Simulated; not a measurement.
## Run report: C16H (charge +1), geometry relaxation (part 2 of 3)

Continued. System: C16H (defect cell, 17 atoms in the cell, total charge +1). Method: DFT PBE-D3(BJ), scalar-relativistic, plane waves, PAW, no spin polarisation; cutoff 420 eV, 3×3×3 k-mesh, Gaussian smearing of 0.02 eV. It belongs to a series of runs on one base structure; here: end point B relaxed.

Geometry of the input (Å; fractional positions):
```
0.0000  3.5700  3.5700
3.5700  0.0000  3.5700
3.5700  3.5700  0.0000
C  0.0000  0.0000  0.0000
C  0.1250  0.1250  0.1250
C  -0.0000  0.0000  0.5000
C  0.1250  0.1250  0.6250
C  -0.0000  0.5000  0.0000
C  0.1250  0.6250  0.1250
C  -0.0000  0.5000  0.5000
C  0.1250  0.6250  0.6250
C  0.5000  -0.0000  0.0000
C  0.6250  0.1250  0.1250
C  0.5000  0.0000  0.5000
C  0.6250  0.1250  0.6250
C  0.5000  0.5000  0.0000
C  0.6250  0.6250  0.1250
C  0.5000  0.5000  0.5000
C  0.6250  0.6250  0.6250
H  0.2386  0.2608  0.7537
```

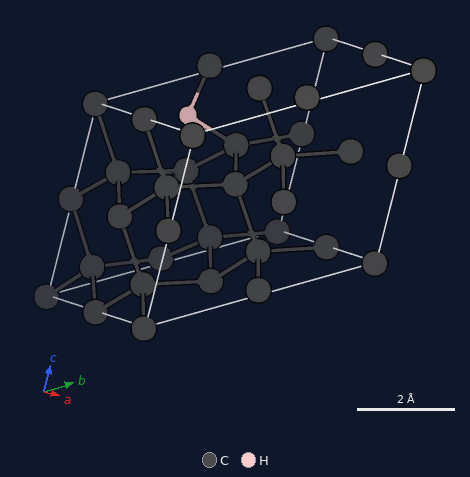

Figure 1. The geometry at step 11 of the log (ball-and-stick view of the cell of the calculation, seen slightly off an axis).

**The program's output, continued**
```
SCF iter   1: F=—  HF=-4041.990245 eV  |F-HF|=—  |Δ(HF+E_count)|=         —  Δρ=7.90e-3  dr2=2.45e-2  ethr=8.13e-4  ⟨swp⟩=4.1  Hψ=1582  notcnv=0  defer=164
preconditioner: auto → Resta (q_TF=auto, 2.573 Å⁻¹)  ε∞=4.3  [insulator: Δε(μ)=2.731 eV  Ē_g=17.026 eV  σ=0.020 eV  W_gap=1.00  n_scr=26 (ndim 8)  ℏωp=31.1 eV  f_vac=0.000  D(μ)=0.00/eV (n_scr^D=0)  ε∞_Penn≈4.3]
SCF iter   2: F=—  HF=-4041.987345 eV  |F-HF|=—  |Δ(HF+E_count)|=   2.90e-3  Δρ=4.29e-3  dr2=6.76e-3  ethr=3.83e-5  ⟨swp⟩=2.0  Hψ=898  notcnv=0  defer=168
SCF iter   3: F=—  HF=-4041.986604 eV  |F-HF|=—  |Δ(HF+E_count)|=   7.40e-4  Δρ=3.45e-4  dr2=7.47e-5  ethr=1.06e-5  ⟨swp⟩=2.0  Hψ=1030  notcnv=0  defer=168
SCF iter   4: F=—  HF=-4041.986596 eV  |F-HF|=—  |Δ(HF+E_count)|=   8.15e-6  Δρ=1.03e-4  dr2=5.19e-6  ethr=1.09e-8  ⟨swp⟩=10.6  Hψ=4919  notcnv=0
SCF iter   5: F=-4041.986598 eV  HF=-4041.986598 eV  |F-HF|=7.20e-8  |Δ(HF+E_count)|=   1.41e-6  Δρ=2.24e-5  dr2=3.67e-7  ethr=8.11e-9  ⟨swp⟩=9.7  Hψ=3862  notcnv=0
SCF 9 converged in 5 iterations: F = -4041.986598 eV  dr2 = 3.67e-7
  greatest PAW one-centre occupation: 0.654 electrons in one spin orbital (limit 2), on the C atom at site 7 (counted from 0), in its partial waves of l = 0
relax step   9: F+E_penalty+E_count = -4041.98659757 eV  Δ(F+E_penalty+E_count) = -1.152e-2 eV  max|allowed force component| = 1.891e-1 eV/Å  Δτ_max = 0.1308 Å  (5 SCF iters, dr2 threshold 6.95e-6 eV, accepted)
SCF iter   1: F=—  HF=-4041.991110 eV  |F-HF|=—  |Δ(HF+E_count)|=         —  Δρ=2.90e-3  dr2=3.81e-3  ethr=3.79e-5  ⟨swp⟩=3.6  Hψ=1510  notcnv=0  defer=169
preconditioner: auto → Resta (q_TF=auto, 2.573 Å⁻¹)  ε∞=4.3  [insulator: Δε(μ)=2.542 eV  Ē_g=17.027 eV  σ=0.020 eV  W_gap=1.00  n_scr=26 (ndim 8)  ℏωp=31.1 eV  f_vac=0.000  D(μ)=0.00/eV (n_scr^D=0)  ε∞_Penn≈4.3]
SCF iter   2: F=—  HF=-4041.990448 eV  |F-HF|=—  |Δ(HF+E_count)|=   6.63e-4  Δρ=1.52e-3  dr2=8.92e-4  ethr=5.95e-6  ⟨swp⟩=1.6  Hψ=823  notcnv=0  defer=169
SCF iter   3: F=—  HF=-4041.990296 eV  |F-HF|=—  |Δ(HF+E_count)|=   1.52e-4  Δρ=2.03e-4  dr2=2.31e-5  ethr=1.39e-6  ⟨swp⟩=2.1  Hψ=954  notcnv=0  defer=169
SCF iter   4: F=-4041.990293 eV  HF=-4041.990293 eV  |F-HF|=3.01e-8  |Δ(HF+E_count)|=   3.02e-6  Δρ=4.60e-5  dr2=1.09e-6  ethr=3.63e-9  ⟨swp⟩=10.0  Hψ=4127  notcnv=0
SCF 10 converged in 4 iterations: F = -4041.990293 eV  dr2 = 1.09e-6
  Residual-converged pass: ⟨swp⟩=1.0  Hψ=742  notcnv=0  max |occ|·‖R‖ = 7.0e-9 eV (tolerance 1.0e-8 eV)  dr2=1.09e-6  dr2_onsite=1.87e-8  max |Δocc| = 0.0e0
  greatest PAW one-centre occupation: 0.655 electrons in one spin orbital (limit 2), on the C atom at site 7 (counted from 0), in its partial waves of l = 0
relax step  10: F+E_penalty+E_count = -4041.99029286 eV  Δ(F+E_penalty+E_count) = -3.695e-3 eV  max|allowed force component| = 2.363e-2 eV/Å  Δτ_max = 0.0377 Å  (4 SCF iters, dr2 threshold 2.32e-6 eV, accepted)
iter 1 solved again at ethr=1.71e-9 eV; its pass at ethr=3.10e-3 eV (dr2=1.09e-6 eV) is discarded
SCF iter   1: F=—  HF=-4041.990293 eV  |F-HF|=—  |Δ(HF+E_count)|=         —  Δρ=4.60e-5  dr2=1.09e-6  ethr=1.71e-9  ⟨swp⟩=1.0  Hψ=1708  notcnv=0  defer=169
preconditioner: auto → Resta (q_TF=auto, 2.573 Å⁻¹)  ε∞=4.3  [insulator: Δε(μ)=2.538 eV  Ē_g=17.026 eV  σ=0.020 eV  W_gap=1.00  n_scr=26 (ndim 8)  ℏωp=31.1 eV  f_vac=0.000  D(μ)=0.00/eV (n_scr^D=0)  ε∞_Penn≈4.3]
SCF iter   2: F=—  HF=-4041.990293 eV  |F-HF|=—  |Δ(HF+E_count)|=   4.86e-8  Δρ=2.65e-5  dr2=3.50e-7  ethr=1.71e-9  ⟨swp⟩=1.0  Hψ=517  notcnv=0  defer=169
SCF iter   3: F=-4041.990293 eV  HF=-4041.990293 eV  |F-HF|=6.39e-9  |Δ(HF+E_count)|=   1.13e-7  Δρ=4.22e-6  dr2=1.71e-8  ethr=1.56e-10  ⟨swp⟩=6.9  Hψ=3761  notcnv=0
SCF 11 converged in 3 iterations: F = -4041.990293 eV  dr2 = 1.71e-8
relax step  11: F+E_penalty+E_count = -4041.99029306 eV  Δ(F+E_penalty+E_count) = -1.979e-7 eV  max|allowed force component| = 2.338e-2 eV/Å  Δτ_max = 0.0000 Å  (3 SCF iters, accepted)
```

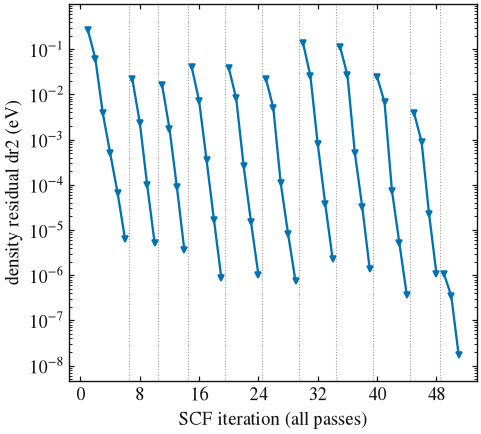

Figure 2. Convergence of the self-consistent field: density residual dr2 against the SCF iteration. The dotted lines part the SCF passes of the relaxation: geometry steps, rejected trials and re-solves on a re-selected basis. The 11 passes take 3 to 6 iterations each, 51 in all.

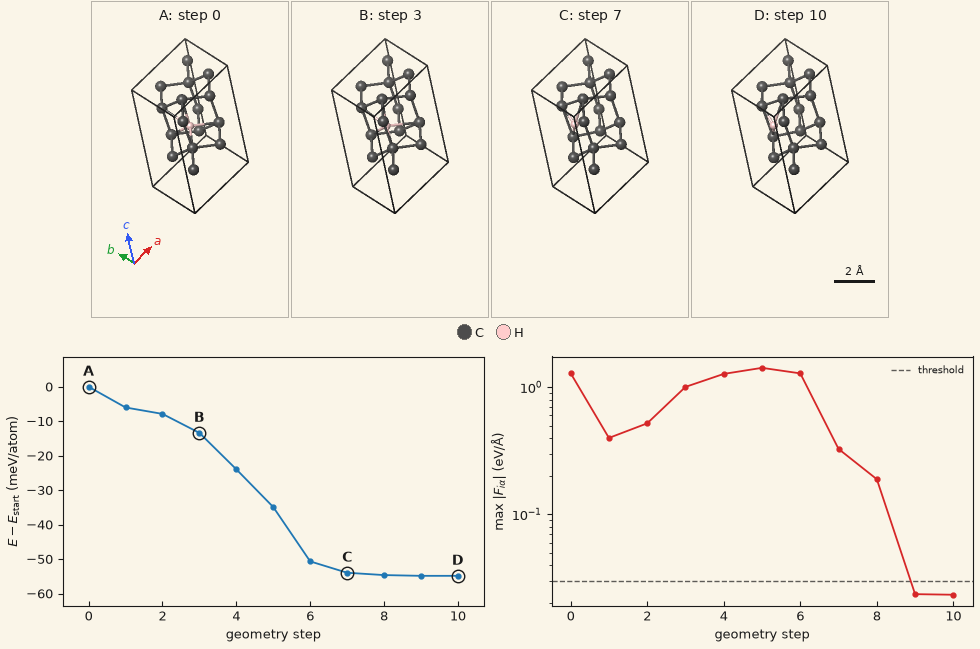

Figure 3. Frames of the relaxation (ball-and-stick view of the cell of the calculation (origin shifted), seen slightly off an axis) above the curves, on which the letters mark them (the first geometry is step 0 here and step 1 in the log).

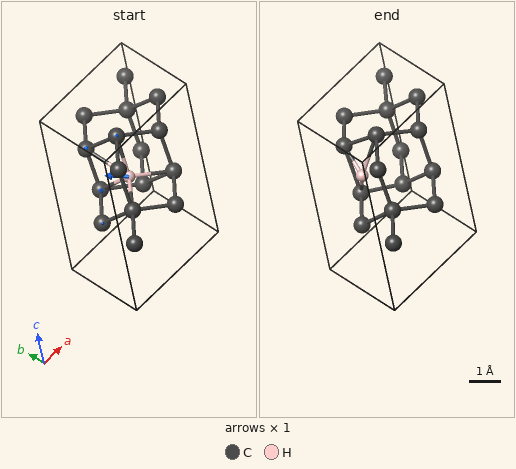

Figure 4. Before (left) and after (right) the relaxation, at one scale (ball-and-stick view of the cell of the calculation (origin shifted), seen slightly off an axis). The blue arrows give the displacements, at true length. The largest move is that of H17, 0.82 Å. By element the largest moves are H 0.82 Å, C 0.15 Å. The cell doesn't change. Among the contacts that change: C12–H17 1.593 → 2.363 Å, C5–H17 1.734 → 1.182 Å, C4–H17 1.559 → 1.942 Å, C8–H17 1.502 → 1.181 Å. New near contacts form: C5–H17 (1.73 → 1.18 Å). Among the angles that change: C3–C8–H17 178.5° → 135.7°, C5–H17–C8 56.5° → 99.3°, C2–H17–C8 112.6° → 146.6°. The energy falls by 54.9 meV per atom in 10 geometry steps. Largest force component: 1.3 eV/Å at the start, 0.023 eV/Å at the end. (Atoms are counted from 1 in the order of the input.)

```
NSCF: frozen V_eff on 14 k-points
the band table was solved once a step of the walk had ended and its energy, with any forces and stress, was formed, with the checks that follow a solve (3780 applications of the Hamiltonian). They found nothing against the state; the energy, forces and stress were not computed again (output.eigenvalues in the input reference)
SCF converged after 3 iterations
Free energy (F): -4041.990293 eV
Harris-Foulkes:  -4041.990293 eV  (|F-HF|=6.39e-9)
Internal energy: -4041.990293 eV  (E = F + TS)
E sigma→0 (E₀):  -4041.990293 eV
Fermi energy:    14.765658 eV
--- Per-component energies (eV) ---
  E_band       = 275.206355
  E_kinetic    = 1473.081486
  E_local      = -975.236053  (includes V_loc(G=0)·N_el)
  E_nonlocal   = 425.608661
  E_hartree    = 212.147393
  E_xc         = -778.591453
  E_vxc        = -966.561424  (∫ρ·V_xc dr)
  E_paw        = -1587.006172  (= ΣΔE_a)
  E_vpaw       = -105.979909  (= ΣTr[D̂ρ^β])
  E_aug_tail   = -0.001095  (compensation charges beyond the density's cutoff)
  E_ewald      = -2808.760024
  E_disp       = -3.233035  (pairwise vdW)
  E_smearing   = -0.000000  (= −TS)
  E_closure    = -0.000000  (closes the sum)
  E_deformation_potential = 21.846849  (in the stress; not in F)
  Σ components = -4041.990293   (vs F -4041.990293, Δ=0.00e0)
--- Forces (eV/Å), atoms counted from 1 ---
  atom   1  C     -0.00209223     0.01030875     0.00656735
  atom   2  C      0.00245570    -0.00286128    -0.00066932
  atom   3  C     -0.00229647     0.00333056     0.00691123
  atom   4  C      0.00487281    -0.00946905     0.00111669
  atom   5  C     -0.01807344    -0.02338175     0.00225780
  atom   6  C      0.00699307    -0.00457598     0.00633292
  atom   7  C     -0.00395268     0.00456481    -0.00310888
  atom   8  C      0.00724961     0.02036197    -0.01959957
  atom   9  C     -0.00441778    -0.00032909    -0.00793388
  atom  10  C      0.00656457     0.00200433     0.00049229
  atom  11  C      0.00038440    -0.00228172     0.00292562
  atom  12  C      0.00275079     0.00193305     0.00178562
  atom  13  C      0.00448139    -0.00226692     0.00156599
  atom  14  C      0.00267214    -0.00790113    -0.00257514
  atom  15  C     -0.00621629     0.00935726     0.00462767
  atom  16  C     -0.00186820    -0.00149912    -0.00239180
  atom  17  H      0.00047237     0.00266168     0.00165242
  max |Σ_I F_I| component: 4.36e-5 eV/Å
--- Band table (eV; the first three rows and the last of 14) ---
  k-point 0: bands = ["-8.3865", "-3.3298", "-2.4150", "-2.3363", "-2.2825", "-1.1867", "-0.3098", "0.0807", "0.1629", "0.5386", "0.5897", "0.6418", "0.6893", "0.7863", "0.8101", "6.3483", "6.9550", "7.0383", "7.1275", "7.2000", "7.2543", "10.2129", "10.2861", "10.3264", "10.5293", "10.5917", "10.6794", "10.7589", "10.8797", "13.2108", "13.3431", "13.4967", "16.0346", "16.8784", "17.7908", "18.0073", "18.3056", "18.3623", "18.8693", "18.8743", "19.3118", "20.8789", "21.2983", "21.6557", "21.7098", "21.8465", "21.9500", "22.0191", "22.1880"]
  k-point 1: bands = ["-7.6402", "-5.4079", "-3.2814", "-2.4009", "-2.3110", "-1.5855", "-1.4164", "-1.3906", "0.8739", "1.3149", "1.4134", "3.0719", "3.1128", "3.1721", "3.7138", "5.1303", "5.8072", "5.8911", "7.3622", "7.5831", "7.8747", "8.1116", "8.4827", "8.5324", "9.1270", "9.2380", "9.5732", "9.7093", "11.0122", "11.0410", "12.2741", "12.3289", "17.7284", "18.3077", "18.5735", "19.1623", "19.8389", "20.2521", "20.5443", "20.5877", "20.8061", "21.0176", "21.1561", "21.6797", "21.6848", "21.9294", "22.0532", "23.4555", "23.7901"]
  k-point 2: bands = ["-7.6735", "-5.3342", "-3.0833", "-2.5726", "-2.3251", "-1.6196", "-1.4869", "-1.3791", "0.7653", "1.2936", "1.4910", "2.9625", "3.0459", "3.2478", "3.8669", "5.3377", "5.6417", "5.8241", "7.4196", "7.7505", "7.7766", "8.1169", "8.3869", "8.4647", "9.2692", "9.4506", "9.4901", "9.7032", "10.8839", "11.1430", "12.2852", "12.4373", "16.6606", "18.2849", "18.5632", "19.3765", "19.9067", "20.3808", "20.5304", "20.6681", "20.9351", "21.0630", "21.3415", "21.6030", "21.8370", "21.9455", "22.1785", "23.6676", "24.0541"]
  k-point 13: bands = ["-6.7492", "-5.4702", "-5.2678", "-3.4612", "-3.1604", "-0.9225", "-0.6087", "-0.5624", "0.9850", "1.7586", "2.3673", "3.7400", "4.3443", "4.7698", "5.3092", "5.4520", "5.7329", "6.0863", "6.1788", "6.2152", "7.3229", "7.5140", "7.6719", "8.3718", "8.4825", "8.5957", "8.7461", "9.5322", "9.6527", "9.9056", "10.0578", "12.0923", "17.3052", "19.1919", "19.5212", "19.9225", "20.8738", "21.1898", "21.6268", "22.1141", "22.2127", "22.4438", "22.7522", "23.0762", "23.5173", "23.5981", "23.8938", "24.1709", "24.2563"]
--- Relaxed structure (11 steps of the walk, 11 accepted, 0 SCFs on fresh bases) ---
  F+E_penalty+E_count = -4041.99029306 eV   max|allowed force component| = 2.338e-2 eV/Å
  atoms:
    - { symbol: C, position: [0.009087562769036718, -0.009864379899444447, -0.0026300075889121198] }
    - { symbol: C, position: [0.13515459077551667, 0.1056816372283242, 0.13380949198462977] }
    - { symbol: C, position: [0.004506672365993482, -0.008563865964328198, 0.5034582051112153] }
    - { symbol: C, position: [0.13676577397632908, 0.11460832817852454, 0.6207111248940547] }
    - { symbol: C, position: [-0.001639432124854956, 0.484444672354503, 0.027534322493867197] }
    - { symbol: C, position: [0.14135007244236275, 0.6174319528118825, 0.11459733788962034] }
    - { symbol: C, position: [0.010708413460832067, 0.492679824561555, 0.4841710190299441] }
    - { symbol: C, position: [0.14756070998894055, 0.6283967451711542, 0.5905989297946171] }
    - { symbol: C, position: [0.5095449027686875, -0.008646513620708007, -0.0006446776386981323] }
    - { symbol: C, position: [0.6356168349735215, 0.11567225637244083, 0.12203408311603814] }
    - { symbol: C, position: [0.510248729347353, -0.0086478735533147, 0.49605980265376465] }
    - { symbol: C, position: [0.6310676428010359, 0.11565234671557101, 0.6247293386183319] }
    - { symbol: C, position: [0.5147902292986299, 0.48946917045974314, -0.006605149934915344] }
    - { symbol: C, position: [0.632680576663795, 0.6173235652616275, 0.12331360346585385] }
    - { symbol: C, position: [0.5130919146257271, 0.4912798599724953, 0.4949344506886908] }
    - { symbol: C, position: [0.636314364494453, 0.6182542367711964, 0.6187424508581861] }
    - { symbol: H, position: [0.07171076137264101, 0.40560485717877726, 0.8088687045637107] }
```

**Trajectory as extended XYZ (Å, eV, eV/Å), 11 frames, from step=1 to step=11**
```
17
Lattice="0.0000 3.5700 3.5700 3.5700 0.0000 3.5700 3.5700 3.5700 0.0000" Properties=species:S:1:pos:R:3:forces:R:3 step=1 energy=-4041.05773
C     0.0000    0.0000    0.0000   -0.0325  -0.0082  -1.1954
C     0.8925    0.8925    0.8925    0.3025   0.6037  -0.5075
C     1.7850    1.7850    0.0000    0.1672  -0.0869   0.0017
C     2.6775    2.6775    0.8925   -0.5925  -0.3187  -0.4189
C     1.7850    0.0000    1.7850    1.2872   0.0419  -0.0092
C     2.6775    0.8925    2.6775   -0.2994   0.3081   0.3129
C     3.5700    1.7850    1.7850   -0.0631  -1.2502  -0.0280
C     4.4625    2.6775    2.6775    0.3804  -0.4859   0.5941
C     0.0000    1.7850    1.7850   -0.0454   1.1884   0.0541
C     0.8925    2.6775    2.6775    0.3191  -0.3069   0.2699
C     1.7850    3.5700    1.7850   -1.1595   0.0245   0.0352
C     2.6775    4.4625    2.6775   -0.4684   0.3901   0.3000
C     1.7850    1.7850    3.5700   -0.0201   0.0154   0.0229
C     2.6775    2.6775    4.4625   -0.2909  -0.3408  -0.3346
C     3.5700    3.5700    3.5700   -0.0750   0.0728   1.2399
C     4.4625    4.4625    4.4625    0.3402   0.2864  -0.3217
H     3.6216    3.5423    1.7826    0.2501  -0.1335  -0.0155
17
Lattice="0.0000 3.5700 3.5700 3.5700 0.0000 3.5700 3.5700 3.5700 0.0000" Properties=species:S:1:pos:R:3:forces:R:3 step=2 energy=-4041.15991
C    -0.0015    0.0010   -0.0143   -0.0272   0.0115  -0.3452
C     0.8953    0.8994    0.8870    0.1299   0.3370  -0.2662
C     1.7888    1.7830   -0.0003    0.0568  -0.0287  -0.0002
C     2.6714    2.6753    0.8890   -0.3496  -0.1735  -0.2343
C     1.7990    0.0010    1.7852    0.3993   0.0260   0.0014
C     2.6717    0.8978    2.6824    0.0182  -0.0211  -0.0249
C     3.5684    1.7708    1.7853   -0.0375  -0.3766  -0.0019
C     4.4671    2.6716    2.6850    0.1462  -0.2230   0.3078
C    -0.0013    1.8001    1.7850   -0.0229   0.3288   0.0114
C     0.8953    2.6742    2.6814   -0.0287   0.0277  -0.0355
C     1.7695    3.5706    1.7851   -0.3011   0.0116   0.0081
C     2.6741    4.4648    2.6786   -0.2914   0.2455   0.1955
C     1.7831    1.7861    3.5703   -0.0058   0.0052   0.0079
C     2.6720    2.6735    4.4581    0.0196   0.0186   0.0157
C     3.5687    3.5706    3.5850   -0.0320   0.0238   0.3620
C     4.4658    4.4672    4.4584   -0.0237  -0.0267   0.0198
H     3.6342    3.5355    1.7813    0.3493  -0.1860  -0.0215
```

Time and hardware: the PBE-D3(BJ) relaxation behind this (17 atoms in its input) took 40 s (wall time) on one thread of Intel Xeon Platinum 8488C (Sapphire Rapids), with a peak memory of 0.42 GiB. Command: `dft run input.yaml --threads 1 --pin off --max-ram 3072MiB --backend cpu --events-out ev --progress --plain --runs-dir out`. The host was shared, so the time is rough. The program was a development build.
